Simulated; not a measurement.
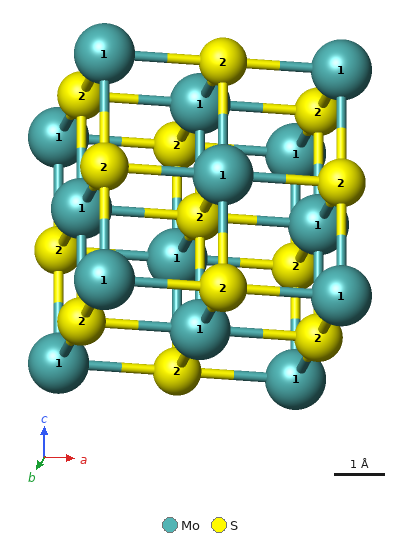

**Figure 1.** The input geometry (ball-and-stick view of the cell 4 times as large as that of the calculation, set on its symmetry axes, seen at an oblique angle; atoms are numbered from 1 in the order of the input). An atom can appear more than once, as a periodic image. Near neighbours in the periodic cell (some may lie outside the picture): Mo has 6 S at 2.45 Å; S has 6 Mo at 2.45 Å.

Single-point calculation, with input and output: MoS

The run: single-point calculation of MoS (2 atoms in the cell). Method and program: DFT r2SCAN, scalar-relativistic, plane waves, PAW, no spin polarisation.

The structure was built on a prototype by a generator; it need not be a known phase. It belongs to a series of runs on one base structure; here: no spin polarisation. Figures and captions count atoms from 1; the log counts them from 0 in places.

## The input
```yaml
crystal:
  lattice:
    - [0.0, 2.4478204267, 2.4478204267]
    - [2.4478204267, 0.0, 2.4478204267]
    - [2.4478204267, 2.4478204267, 0.0]
  atoms:
    - { symbol: Mo, position: [0.0, 0.0, 0.0] }
    - { symbol: S, position: [0.5, 0.5, 0.5] }
basis:
  ecutwfc: 500
kpoints:
  mp_grid: { grid: [14, 14, 14] }
hamiltonian:
  xc: r2scan
scf:
  occupations: { method: gaussian, width: 0.1 }
  lower_state_search: "off"
output:
  forces: true
  stress: true
  eigenvalues: true
```

Hardware: 1 thread of Intel Xeon @ 2.70GHz, 189 GiB of memory available, shared host.

Command:
```bash
dft run input.yaml --threads 1 --pin off --max-ram 2560MiB --backend cpu --events-out ev --progress --plain --runs-dir out
```

## Output
```
Engine: dft, x86_64-unknown-linux-gnu
Pseudopotentials: kind: paw
Pseudopotential: Mo, paw, valence charge 14, recommended cutoff 500 eV (meta_gga), Mo.paw
Pseudopotential: S, paw, valence charge 6, recommended cutoff 500 eV (meta_gga), S.paw
Functional definition: r2SCAN
  parameter k0 = 0.174
  parameter k1 = 0.065
  parameter a1 = 4.9479
  exchange = r2scan_x(k0 = k0, k1 = k1, a1 = a1)
  correlation = r2scan_c
Crystal: 2 atoms, lattice volume = 29.334 Å³
Basis set: ecut = 500 eV, 725 PW (Γ), exchange–correlation on 108×108×108 points (64 copies of the dense FFT grid, shifted against one another)
Bands: 14, of which v1, the nominal top of the filled ones, is band 10 counted from 1 (9 counted from 0)
Symmetry: 48 space group operations
Space group: Fm-3m (ITA 225), of the structure as read, at distance tolerance 3.1e-5 Å
k-points: 104 of 2744
Non-local potential: Mo, projectors of the file, l = 0: 3, l = 1: 2, l = 2: 2, l = 3: 1
Non-local potential: S, projectors of the file, l = 0: 2, l = 1: 2, l = 2: 2
PAW form: soft (Blöchl's): semilocal exchange-correlation on the pseudo side does not see the compensation charge
PAW frozen core: Mo, regenerated for the run's functional (the file was generated under x = pbe(κ = 0.804, μ = 0.2195149727645171), c = pbe(β = 0.06672455060314922))
PAW frozen core: S, regenerated for the run's functional (the file was generated under x = pbe(κ = 0.804, μ = 0.2195149727645171), c = pbe(β = 0.06672455060314922))
PAW one-centre angular grid: Mo, 590 points (default); XC on 160 Gauss nodes
PAW one-centre angular grid: S, 302 points (default); XC on 160 Gauss nodes
Initial density: superposition of atomic densities (neutral atoms: chi_scale 0, normalization atom), corrected by the library's trained network
Initial wavefunctions: pseudopotential atomic-orbital guess
Functional: x = r2scan, c = r2scan; τ floored in thin density (d = 2e-4 eV/Å³)
SCF iter   1: F=-5873.071968 eV  HF=-5873.039587 eV  |F-HF|=3.24e-2  |Δ(HF+E_count)|=         —  Δρ=8.12e-3  dr2=7.32e-3  dr2_τ=2.27e-2  ethr=1.77e-3  ⟨swp⟩=5.2  Hψ=8881  notcnv=0
preconditioner: auto → none  [metal: Δε(μ)=0.011 eV  Ē_g=9.199 eV  σ=0.100 eV  W_gap=0.06  n_scr=8 (ndim 8)  ℏωp=23.7 eV  f_vac=0.000  D(μ)=2.53/eV (n_scr^D=26)  sad-step TF]
SCF iter   2: F=-5873.076037 eV  HF=-5873.075114 eV  |F-HF|=9.23e-4  |Δ(HF+E_count)|=   3.55e-2  Δρ=5.15e-3  dr2=2.45e-3  dr2_τ=1.46e-4  ethr=3.66e-5  ⟨swp⟩=2.0  Hψ=3601  notcnv=0
SCF iter   3: F=-5873.076228 eV  HF=-5873.076429 eV  |F-HF|=2.01e-4  |Δ(HF+E_count)|=   1.31e-3  Δρ=1.07e-3  dr2=3.51e-4  dr2_τ=2.34e-5  ethr=1.22e-5  ⟨swp⟩=2.0  Hψ=2837  notcnv=0
SCF iter   4: F=-5873.076293 eV  HF=-5873.076329 eV  |F-HF|=3.64e-5  |Δ(HF+E_count)|=   9.96e-5  Δρ=4.48e-4  dr2=7.48e-5  dr2_τ=6.72e-6  ethr=1.75e-6  ⟨swp⟩=2.1  Hψ=2359  notcnv=0
SCF iter   5: F=-5873.076315 eV  HF=-5873.076325 eV  |F-HF|=9.55e-6  |Δ(HF+E_count)|=   4.87e-6  Δρ=2.74e-4  dr2=2.71e-5  dr2_τ=1.52e-6  ethr=3.74e-7  ⟨swp⟩=2.4  Hψ=2217  notcnv=0
SCF iter   6: F=-5873.076324 eV  HF=-5873.076325 eV  |F-HF|=1.39e-7  |Δ(HF+E_count)|=   8.06e-9  Δρ=8.68e-5  dr2=1.70e-6  dr2_τ=8.45e-8  ethr=1.36e-7  ⟨swp⟩=2.0  Hψ=2075  notcnv=0
SCF iter   7: F=-5873.076325 eV  HF=-5873.076325 eV  |F-HF|=1.36e-8  |Δ(HF+E_count)|=   1.86e-7  Δρ=1.27e-5  dr2=4.62e-8  dr2_τ=2.27e-9  ethr=5.00e-10  ⟨swp⟩=3.1  Hψ=6008  notcnv=0
SCF 1 converged in 7 iterations: F = -5873.076325 eV  dr2 = 4.62e-8
  greatest PAW one-centre occupation: 0.997 electrons in one spin orbital (limit 2), on the Mo atom at site 0 (counted from 0), in its partial waves of l = 0
```

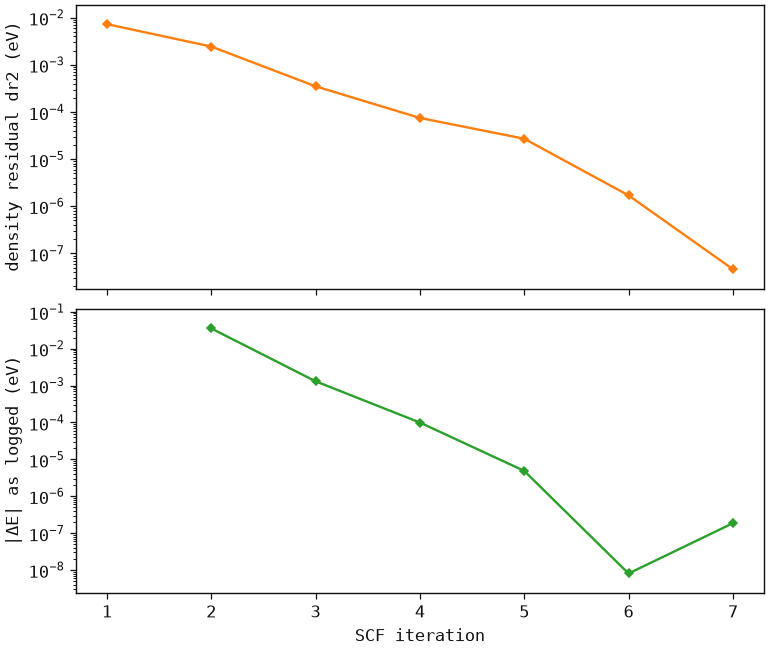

**Figure 2.** Convergence of the self-consistent field: density residual dr2 and size of the energy change against the SCF iteration. The residual falls at every step.

```
SCF converged after 7 iterations
Free energy (F): -5873.076325 eV
Harris-Foulkes:  -5873.076325 eV  (|F-HF|=1.36e-8)
Internal energy: -5873.063478 eV  (E = F + TS)
E sigma→0 (E₀):  -5873.069901 eV
Entropy (-TS):   -0.012847 eV (-6.423 meV/atom)
Fermi energy:    17.574969 eV
--- Per-component energies (eV) ---
  E_band       = -73.883626
  E_kinetic    = 555.456573
  E_local      = -1016.070642  (includes V_loc(G=0)·N_el)
  E_nonlocal   = 173.043778
  E_hartree    = 348.180417
  E_xc         = -271.785228
  E_vxc        = -352.654236  (∫ρ·V_xc dr)
  E_paw        = -3827.992864  (= ΣΔE_a)
  E_vpaw       = -151.271039  (= ΣTr[D̂ρ^β])
  E_aug_tail   = 0.000005  (compensation charges beyond the density's cutoff)
  E_vtau       = 21.252742  (kinetic-family band-sum trace: ∫τ·v_τ [+ j·A + Jᵃ·Aᵃ] dr)
  E_ewald      = -1833.564547
  E_core_change = -0.330970  (= ΣΔE_core)
  E_smearing   = -0.012847  (= −TS)
  E_closure    = 0.000000  (closes the sum)
  Σ components = -5873.076325   (vs F -5873.076325, Δ=0.00e0)
--- Forces (eV/Å), atoms counted from 1 ---
  atom   1  Mo    -0.00000000     0.00000000     0.00000000
  atom   2  S      0.00000000    -0.00000000    -0.00000000
  max |Σ_I F_I| component: 1.77e-30 eV/Å
--- Stress (GPa, compression-positive) ---
        5.994410      -0.000000       0.000000
       -0.000000       5.994410       0.000000
       -0.000000      -0.000000       5.994410
  P = ⅓ Tr σ = 5.9944 GPa (59.944 kbar)
--- Band table (eV; the first three rows and the last of 104) ---
  k-point 0: bands = ["-45.8766", "-19.2277", "-19.2277", "-19.2277", "0.1555", "14.2860", "14.2860", "14.2860", "14.9269", "14.9269", "14.9269", "15.4177", "15.4177", "22.0935"]
  k-point 1: bands = ["-45.8755", "-19.2411", "-19.2290", "-19.2290", "0.2378", "13.5676", "13.6271", "13.6271", "15.0680", "15.0680", "15.3906", "16.1511", "16.1511", "22.4122"]
  k-point 2: bands = ["-45.8724", "-19.2783", "-19.2327", "-19.2327", "0.4767", "12.4464", "12.7577", "12.7577", "15.3471", "15.3471", "15.8762", "17.3762", "17.3762", "23.1938"]
  k-point 103: bands = ["-45.8477", "-19.3947", "-19.3660", "-19.3235", "1.8404", "10.6257", "10.6621", "10.9215", "16.3031", "17.3289", "18.3606", "18.3617", "19.0903", "25.6693"]
```

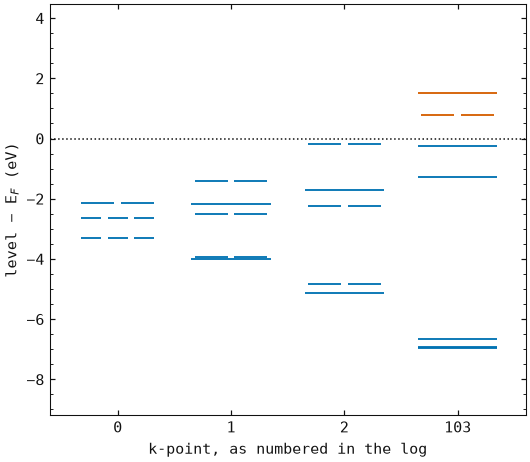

**Figure 3.** Kohn–Sham levels near the Fermi level (dotted) at the few k-points that the log prints; levels within 0.02 eV of each other stand side by side. The system is metallic on the full mesh.

## Results in brief

```json
{"quantity": "outcome", "value": "converged"}
{"quantity": "space group (tolerance 0.01 Å)", "value": "Fm-3m (225)"}
{"quantity": "electrons treated", "value": "20"}
{"quantity": "free energy", "value": "−5873.0763 eV"}
{"quantity": "Fermi energy", "value": "17.575 eV"}
{"quantity": "gap on the k-point mesh", "value": "none (metallic)"}
{"quantity": "pressure", "value": "5.99 GPa"}
{"quantity": "largest force (length of the vector)", "value": "under 0.001 eV/Å"}
{"quantity": "wall time", "value": "6.2 s"}
{"quantity": "peak memory", "value": "0.44 GiB"}
```

The cell is under a pressure of 6.0 GPa at this level, so it is not at its volume of zero pressure.
